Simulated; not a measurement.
# Run report: Be16V7, density-of-states calculation

System: Be16V7 (23 atoms in the cell).
Method: DFT PBE, scalar-relativistic, plane waves, PAW, no spin polarisation.

The structure was built on a prototype by a generator; it need not be a known phase. It belongs to a series of runs on one base structure; here: 1 of 8 V atoms taken out at random, relaxed. Figures and captions count atoms from 1; the log counts them from 0 in places.

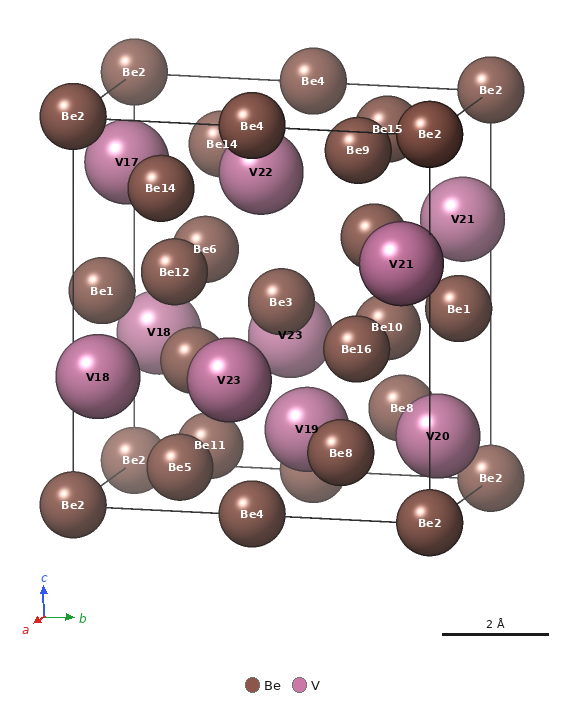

The structure as given in the input (spheres-only view of the cell of the calculation, seen slightly off an axis; atoms are numbered from 1 in the order of the input).

### The input
```yaml
crystal:
  lattice:
    - [2.176794, 3.769852, 0.000221]
    - [0.01603, -0.008843, 7.015611]
    - [6.511753, -3.759097, 0.019655]
  atoms:
    - { symbol: Be, position: [0.499448904, 0.9954741577, 0.4972400318] }
    - { symbol: Be, position: [0.9994134373, 0.9998852871, 0.0031179543] }
    - { symbol: Be, position: [0.4993357948, 0.4983616361, 0.4918496683] }
    - { symbol: Be, position: [0.9993862499, 0.5018851413, 0.0028232768] }
    - { symbol: Be, position: [0.7447967844, 0.2557417552, 0.0826894251] }
    - { symbol: Be, position: [0.2469259969, 0.2417590801, 0.5859749834] }
    - { symbol: Be, position: [0.4995562809, 0.7583849436, 0.6703985501] }
    - { symbol: Be, position: [0.9993827783, 0.7504451849, 0.1722700359] }
    - { symbol: Be, position: [0.7383223543, 0.7548535308, 0.9206872517] }
    - { symbol: Be, position: [0.2492741561, 0.7522850923, 0.4105834778] }
    - { symbol: Be, position: [0.2540888771, 0.2558182283, 0.0826027661] }
    - { symbol: Be, position: [0.7519076963, 0.2417077041, 0.585967286] }
    - { symbol: Be, position: [0.4995225941, 0.2522197751, 0.3295000911] }
    - { symbol: Be, position: [0.9993512119, 0.2461189284, 0.829298353] }
    - { symbol: Be, position: [0.2605742387, 0.7549958251, 0.9207568831] }
    - { symbol: Be, position: [0.7497347139, 0.7522128164, 0.4105021758] }
    - { symbol: V, position: [0.4995173857, 0.0648514508, 0.8317614691] }
    - { symbol: V, position: [0.9995650129, 0.0695184363, 0.3366372226] }
    - { symbol: V, position: [0.4993795484, 0.5703378838, 0.1665324867] }
    - { symbol: V, position: [0.4993246237, 0.9371223587, 0.1662012382] }
    - { symbol: V, position: [0.9994243559, 0.9205751394, 0.6665961051] }
    - { symbol: V, position: [0.499475589, 0.4412023774, 0.8225869316] }
    - { symbol: V, position: [0.9994547773, 0.4378101552, 0.3448483535] }
basis:
  ecutwfc: 420
kpoints:
  mp_grid: { grid: [8, 5, 5] }
hamiltonian:
  xc: pbe
scf:
  occupations: { method: gaussian, width: 0.1 }
  n_extra_bands: 11
output:
  forces: true
  stress: true
  eigenvalues: true
  populations: true
  dos:
    method: { smearing: { sigma: 0.1, scheme: gaussian } }
    projected: true
    de: 0.02
  write_density: true
  write_potential: true
  elf: true
  volumetric_format: npy
```

Command:
```bash
dft run input.yaml --threads 4 --pin off --max-ram 9216MiB --backend cpu --events-out ev --progress --plain --runs-dir out
```

### Output
```
scf.n_extra_bands = 11 over 62 filled bands (N_el = 123.0): the run solves 73 bands
Engine: dft, aarch64-unknown-linux-gnu
Pseudopotentials: kind: paw
Pseudopotential: Be, paw, valence charge 2, recommended cutoff 420 eV (normal), Be.paw
Pseudopotential: V, paw, valence charge 13, recommended cutoff 420 eV (normal), V.paw
Functional definition: PBE
  parameter kappa = 0.804
  parameter beta = 0.06672455060314922
  exchange = pbe_x(kappa = kappa, mu = beta*pi^2/3)
  correlation = pbe_c(beta = beta)
Crystal: 23 atoms, lattice volume = 229.627 Å³
Basis set: ecut = 420 eV, 4541 PW (Γ), exchange–correlation on 60×96×108 points (8 copies of the dense FFT grid, shifted against one another)
Bands: 73, of which v1, the nominal top of the filled ones, is band 62 counted from 1 (61 counted from 0)
Symmetry: 1 space group operations
Space group: P1 (ITA 1), of the structure as read, at distance tolerance 6.1e-5 Å
k-points: 101 of 200 (time reversal used)
Non-local potential: Be, projectors of the file, l = 0: 2, l = 1: 2, l = 2: 1
Non-local potential: V, projectors of the file, l = 0: 3, l = 1: 2, l = 2: 3, l = 3: 1
PAW form: soft (Blöchl's): semilocal exchange-correlation on the pseudo side does not see the compensation charge
PAW one-centre angular grid: Be, 110 points (default); XC on 64 Gauss nodes
PAW one-centre angular grid: V, 590 points (default); XC on 64 Gauss nodes
Initial density: superposition of atomic densities (neutral atoms: chi_scale 0, normalization atom), corrected by the library's trained network
Initial wavefunctions: pseudopotential atomic-orbital guess
Functional: x = pbe(κ = 0.804, μ = 0.2195149727645171), c = pbe(β = 0.06672455060314922)
SCF iter   1: F=—  HF=-21873.199853 eV  |F-HF|=—  |Δ(HF+E_count)|=         —  Δρ=9.24e-3  dr2=4.91e-1  ethr=1.77e-3  ⟨swp⟩=8.3  Hψ=35166  notcnv=0
preconditioner: auto → Kerker (q_TF=auto, 2.459 Å⁻¹)  [metal: Δε(μ)=0.007 eV  Ē_g=3.633 eV  σ=0.100 eV  W_gap=0.04  n_scr=66 (ndim 8)  ℏωp=20.1 eV  f_vac=0.000  D(μ)=13.10/eV (n_scr^D=136)]
SCF iter   2: F=—  HF=-21873.176545 eV  |F-HF|=—  |Δ(HF+E_count)|=   2.33e-2  Δρ=4.23e-3  dr2=1.08e-1  ethr=3.99e-4  ⟨swp⟩=1.0  Hψ=8484  notcnv=0  defer=3
SCF iter   3: F=—  HF=-21873.169179 eV  |F-HF|=—  |Δ(HF+E_count)|=   7.37e-3  Δρ=7.73e-4  dr2=2.26e-3  ethr=8.77e-5  ⟨swp⟩=1.0  Hψ=6993  notcnv=0  defer=3
SCF iter   4: F=—  HF=-21873.169136 eV  |F-HF|=—  |Δ(HF+E_count)|=   4.34e-5  Δρ=3.72e-4  dr2=4.30e-4  ethr=1.83e-6  ⟨swp⟩=2.1  Hψ=10368  notcnv=0  defer=3
SCF iter   5: F=—  HF=-21873.169085 eV  |F-HF|=—  |Δ(HF+E_count)|=   5.09e-5  Δρ=1.04e-4  dr2=5.06e-5  ethr=3.50e-7  ⟨swp⟩=2.0  Hψ=9104  notcnv=0  defer=3
SCF iter   6: F=—  HF=-21873.169472 eV  |F-HF|=—  |Δ(HF+E_count)|=   3.87e-4  Δρ=4.38e-5  dr2=1.22e-5  ethr=4.11e-8  ⟨swp⟩=2.2  Hψ=9556  notcnv=0  defer=7
SCF iter   7: F=—  HF=-21873.169472 eV  |F-HF|=—  |Δ(HF+E_count)|=   4.84e-7  Δρ=2.07e-5  dr2=2.20e-6  ethr=9.93e-9  ⟨swp⟩=2.0  Hψ=8996  notcnv=0  defer=7
SCF iter   8: F=—  HF=-21873.169472 eV  |F-HF|=—  |Δ(HF+E_count)|=   5.48e-8  Δρ=9.42e-6  dr2=3.39e-7  ethr=1.79e-9  ⟨swp⟩=2.0  Hψ=9388  notcnv=0  defer=7
SCF iter   9: F=-21873.169472 eV  HF=-21873.169472 eV  |F-HF|=6.45e-9  |Δ(HF+E_count)|=   1.66e-8  Δρ=1.91e-6  dr2=1.01e-8  ethr=8.13e-11  ⟨swp⟩=15.2  Hψ=50911  notcnv=0
SCF 1 converged in 9 iterations: F = -21873.169472 eV  dr2 = 1.01e-8
  greatest PAW one-centre occupation: 1.000 electrons in one spin orbital (limit 2), on the V atom at site 19 (counted from 0), in its partial waves of l = 0
SCF converged after 9 iterations
Free energy (F): -21873.169472 eV
Harris-Foulkes:  -21873.169472 eV  (|F-HF|=6.45e-9)
Internal energy: -21873.100925 eV  (E = F + TS)
E sigma→0 (E₀):  -21873.135198 eV
Entropy (-TS):   -0.068546 eV (-2.980 meV/atom)
Fermi energy:    10.266553 eV
--- Per-component energies (eV) ---
  E_band       = -1370.746751
  E_kinetic    = 2681.230106
  E_local      = -9991.314458  (includes V_loc(G=0)·N_el)
  E_nonlocal   = -249.018320
  E_hartree    = 4538.990353
  E_xc         = -1228.583057
  E_vxc        = -1488.832998  (∫ρ·V_xc dr)
  E_paw        = -8739.276533  (= ΣΔE_a)
  E_vpaw       = -1400.792252  (= ΣTr[D̂ρ^β])
  E_aug_tail   = 0.001871  (compensation charges beyond the density's cutoff)
  E_ewald      = -8885.130888
  E_smearing   = -0.068546  (= −TS)
  E_closure    = -0.000000  (closes the sum)
  Σ components = -21873.169472   (vs F -21873.169472, Δ=0.00e0)
--- Forces (eV/Å), atoms counted from 1 ---
  atom   1  Be     0.01283405    -0.00587152    -0.06081670
  atom   2  Be    -0.02727118     0.01532717     0.00828598
  atom   3  Be     0.05906182    -0.03124053     0.01128233
  atom   4  Be     0.00431592    -0.00074869    -0.02707045
  atom   5  Be     0.01528821    -0.02008398     0.00244041
  atom   6  Be    -0.05689394     0.00887313    -0.05357539
  atom   7  Be    -0.02658605     0.01232559    -0.07493364
  atom   8  Be     0.00444654    -0.00033221     0.00771414
  atom   9  Be    -0.03329923    -0.03761344    -0.02615308
  atom  10  Be    -0.02281334     0.01189241     0.05254814
  atom  11  Be     0.03014492    -0.00495496    -0.00101307
  atom  12  Be    -0.03607380     0.04649658    -0.05122388
  atom  13  Be    -0.01418342     0.00507878     0.03652699
  atom  14  Be     0.02040839    -0.00828978    -0.01845210
  atom  15  Be     0.01241094     0.05011842    -0.03387082
  atom  16  Be    -0.01896304     0.00580602     0.05688402
  atom  17  V     -0.07991940     0.04224971    -0.00223207
  atom  18  V      0.05987924    -0.04138839    -0.09435047
  atom  19  V      0.05497272    -0.03030963    -0.11428456
  atom  20  V      0.02905359    -0.00952268     0.20016557
  atom  21  V      0.06164900    -0.03207321    -0.00324520
  atom  22  V     -0.03601566     0.01860757     0.00435597
  atom  23  V     -0.01243624     0.00564709     0.18097455
  max |Σ_I F_I| component: 4.33e-5 eV/Å
--- Stress (GPa, compression-positive) ---
       -0.247517       0.494164      -0.203753
        0.494164       0.342731       0.109283
       -0.203753       0.109283      -0.386149
  P = ⅓ Tr σ = -0.0970 GPa (-0.970 kbar)
--- Band table (eV; the first three rows and the last of 101) ---
  k-point 0: bands = ["-53.6205", "-53.4454", "-53.3803", "-53.2739", "-53.2476", "-53.2056", "-53.1603", "-27.5867", "-27.4784", "-27.4581", "-27.4049", "-27.3972", "-27.2858", "-27.2699", "-27.2571", "-27.2354", "-27.2268", "-27.1881", "-27.1605", "-27.0912", "-27.0316", "-27.0247", "-27.0071", "-26.9829", "-26.9773", "-26.9220", "-26.9198", "-26.8567", "1.6809", "3.5168", "3.8778", "4.0642", "4.5107", "4.7365", "5.7253", "6.1986", "7.1441", "7.4171", "7.5258", "7.8170", "7.8211", "7.9175", "7.9324", "8.1400", "8.3111", "8.3257", "8.4561", "8.5008", "8.5961", "8.7567", "9.1577", "9.2380", "9.4464", "9.4765", "9.5060", "9.6241", "9.7555", "9.7702", "9.9003", "10.1085", "10.2440", "10.3115", "10.4055", "10.4636", "10.9773", "11.1372", "11.2714", "11.4246", "11.6239", "11.7919", "11.9475", "12.2326", "12.3797"]
  k-point 1: bands = ["-53.6204", "-53.4453", "-53.3803", "-53.2744", "-53.2470", "-53.2057", "-53.1603", "-27.5867", "-27.4783", "-27.4582", "-27.4043", "-27.3979", "-27.2872", "-27.2690", "-27.2567", "-27.2359", "-27.2244", "-27.1891", "-27.1617", "-27.0913", "-27.0312", "-27.0253", "-27.0058", "-26.9832", "-26.9773", "-26.9225", "-26.9197", "-26.8566", "1.7703", "3.0537", "3.9319", "4.4443", "4.5635", "4.7787", "5.8139", "5.9785", "6.9536", "7.4265", "7.5304", "7.6152", "7.8273", "7.9585", "8.1345", "8.2005", "8.3142", "8.3731", "8.4367", "8.5286", "8.6253", "8.8362", "9.1255", "9.2803", "9.2997", "9.4569", "9.5286", "9.5666", "9.7590", "9.7713", "9.8820", "10.0737", "10.2627", "10.3804", "10.4887", "10.5308", "11.0735", "11.1054", "11.2850", "11.5239", "11.5773", "11.8725", "11.8878", "12.1985", "12.3566"]
  k-point 2: bands = ["-53.6204", "-53.4453", "-53.3803", "-53.2751", "-53.2461", "-53.2058", "-53.1604", "-27.5867", "-27.4783", "-27.4583", "-27.4025", "-27.3998", "-27.2893", "-27.2675", "-27.2563", "-27.2367", "-27.2204", "-27.1906", "-27.1638", "-27.0913", "-27.0304", "-27.0264", "-27.0037", "-26.9837", "-26.9773", "-26.9233", "-26.9196", "-26.8565", "2.0241", "2.5087", "4.0727", "4.3087", "4.7754", "5.2998", "5.4889", "6.2114", "6.4407", "7.0083", "7.7680", "7.8366", "7.8528", "8.0101", "8.1025", "8.1184", "8.3383", "8.4050", "8.5095", "8.6481", "8.7135", "8.7831", "8.9221", "9.1388", "9.4473", "9.4772", "9.5326", "9.7147", "9.7283", "9.7533", "9.8629", "10.0292", "10.2482", "10.2822", "10.6947", "10.8235", "10.9777", "11.0984", "11.2172", "11.4646", "11.8166", "11.9651", "11.9815", "12.0892", "12.4143"]
  k-point 100: bands = ["-53.6204", "-53.4413", "-53.3768", "-53.2776", "-53.2348", "-53.2140", "-53.1684", "-27.5887", "-27.4862", "-27.4592", "-27.4043", "-27.4007", "-27.3082", "-27.2833", "-27.2780", "-27.2315", "-27.1903", "-27.1822", "-27.1490", "-27.0747", "-27.0691", "-27.0343", "-27.0270", "-26.9737", "-26.9647", "-26.9138", "-26.9132", "-26.8408", "3.5874", "3.6507", "3.9981", "4.0268", "4.8635", "4.9764", "5.2425", "5.4518", "6.4479", "6.6137", "6.8328", "6.9493", "7.2155", "7.2705", "7.9588", "8.0199", "8.5520", "8.6747", "8.8002", "9.0152", "9.0219", "9.2574", "9.3451", "9.3875", "9.6519", "9.7806", "9.8497", "9.8779", "9.8816", "9.9659", "9.9817", "10.1021", "10.1323", "10.3377", "10.4279", "10.7135", "10.8114", "11.0038", "11.3383", "11.4976", "11.5736", "11.6375", "11.7658", "11.9502", "11.9796"]
--- Löwdin populations: 23 sites ---
  site symbol       q [e]
     0     Be      1.1238
     1     Be      1.1150
     2     Be      1.1575
     3     Be      1.1222
     4     Be      1.1179
     5     Be      1.1468
     6     Be      1.1770
     7     Be      1.1261
     8     Be      1.1495
     9     Be      1.1498
    10     Be      1.1178
    11     Be      1.1468
    12     Be      1.1264
    13     Be      1.1379
    14     Be      1.1494
    15     Be      1.1498
    16      V     13.4230
    17      V     13.4080
    18      V     13.4448
    19      V     13.4182
    20      V     13.3997
    21      V     13.3953
    22      V     13.4171
  spilling = 0.088456 (of n_electrons = 123.000000)
```

### File populations.tsv
```
# site	symbol	l	j	q
# orbitals = lowdin
# n_electrons = 123.000000
# spilling = 0.088456
0	Be	0_2S	-	1.123769
1	Be	0_2S	-	1.115011
2	Be	0_2S	-	1.157455
3	Be	0_2S	-	1.122244
4	Be	0_2S	-	1.117868
5	Be	0_2S	-	1.146798
6	Be	0_2S	-	1.177050
7	Be	0_2S	-	1.126135
8	Be	0_2S	-	1.149463
9	Be	0_2S	-	1.149791
10	Be	0_2S	-	1.117811
11	Be	0_2S	-	1.146789
12	Be	0_2S	-	1.126431
13	Be	0_2S	-	1.137881
14	Be	0_2S	-	1.149426
15	Be	0_2S	-	1.149823
16	V	0_3S	-	1.989492
16	V	0_4S	-	1.091979
16	V	1_3P	-	5.995071
16	V	2_3D	-	4.346446
17	V	0_3S	-	1.989298
17	V	0_4S	-	1.082361
17	V	1_3P	-	5.994683
17	V	2_3D	-	4.341677
18	V	0_3S	-	1.989520
18	V	0_4S	-	1.093866
18	V	1_3P	-	5.994878
18	V	2_3D	-	4.366569
19	V	0_3S	-	1.989131
19	V	0_4S	-	1.103004
19	V	1_3P	-	5.994500
19	V	2_3D	-	4.331556
20	V	0_3S	-	1.990871
20	V	0_4S	-	1.088325
20	V	1_3P	-	5.994942
20	V	2_3D	-	4.325532
21	V	0_3S	-	1.992266
21	V	0_4S	-	1.093976
21	V	1_3P	-	5.994925
21	V	2_3D	-	4.314168
22	V	0_3S	-	1.990676
22	V	0_4S	-	1.096721
22	V	1_3P	-	5.994557
22	V	2_3D	-	4.335153
```

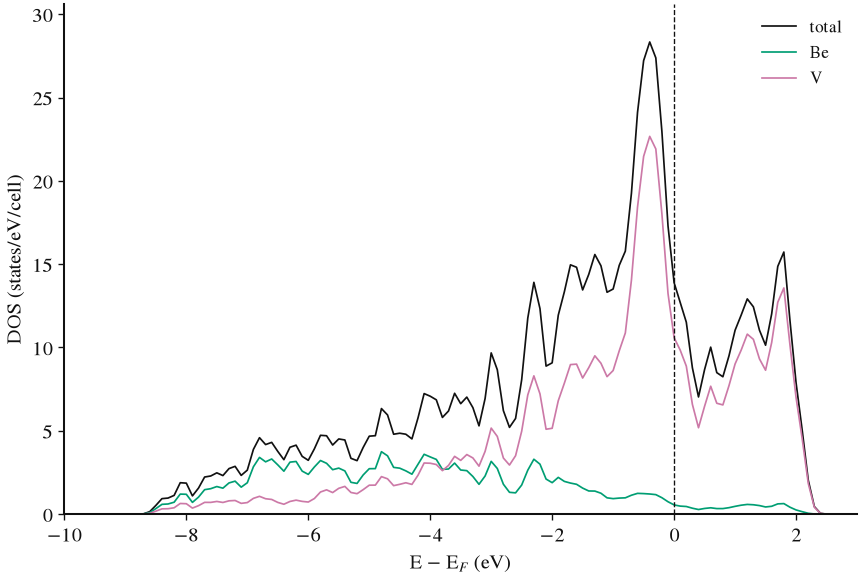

Density of states (projected on Löwdin-orthogonalised atomic shells), with energies from the Fermi level. There are states at the Fermi level: a metal at this level of theory.

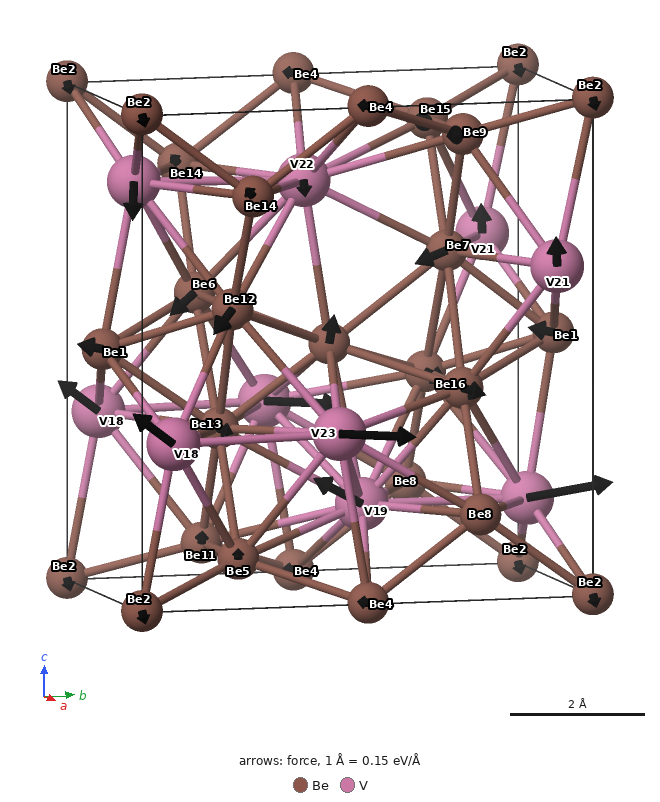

Forces on the atoms as black arrows (ball-and-stick view of the cell of the calculation, seen slightly off an axis; atoms are numbered from 1 in the order of the input); the smallest are left out. The largest act on V20 (0.20 eV/Å); V23 (0.18 eV/Å); V19 (0.13 eV/Å); V18 (0.12 eV/Å), among others. The geometry is not a stationary point of this energy.

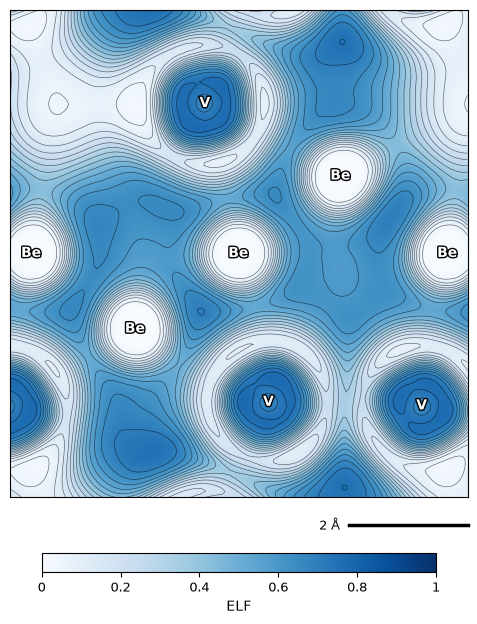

ELF on the (010) plane of the conventional cell. The section cuts through Be and V sites. Be–Be (2.16 Å): the ELF peaks at about 0.60 between the atoms. Be–Be (2.22 Å): the ELF peaks at about 0.70 between the atoms. The strong features right at V lie inside the PAW spheres (semicore, d or f shells) and say nothing about bonding. The fields are those of the smooth PAW valence density.

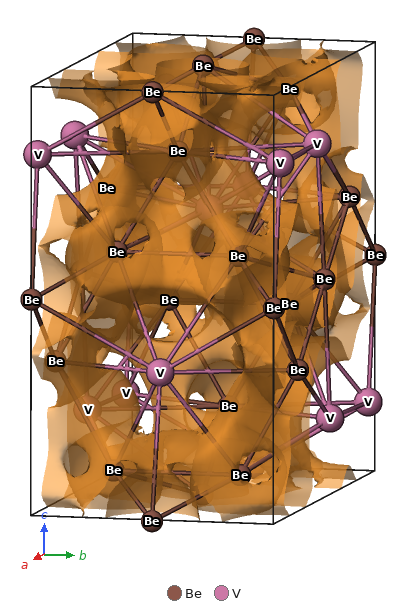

Isosurface of the ELF at 0.55 (orange), seen slightly off an axis. Only the valence region is drawn (cores and ρ < 0.01 e/Å³ removed). Sticks mark near contacts. The outline is the cell set on symmetry axes. Values along some short contacts: Be–Be (2.08 Å): the ELF peaks at about 0.65 between the atoms. Be–V (2.46 Å): the ELF is about 0.30 at the midpoint (no shared electron pair).

### Results in brief

```tsv
quantity	value
outcome	converged
space group (tolerance 0.01 Å)	Pm (6)
electrons treated	123
free energy	−21873.1695 eV
Fermi energy	10.267 eV
gap on the k-point mesh	none (metallic)
pressure	−0.10 GPa
largest force (length of the vector)	0.202 eV/Å
hardware	4 threads of Arm Neoverse V1, 24 GiB of memory available, shared host
wall time	97 s (CPU time 6.4 min)
peak memory	1.4 GiB
```

### Notes

The run has no spin polarisation, so a magnetic state may lie lower.
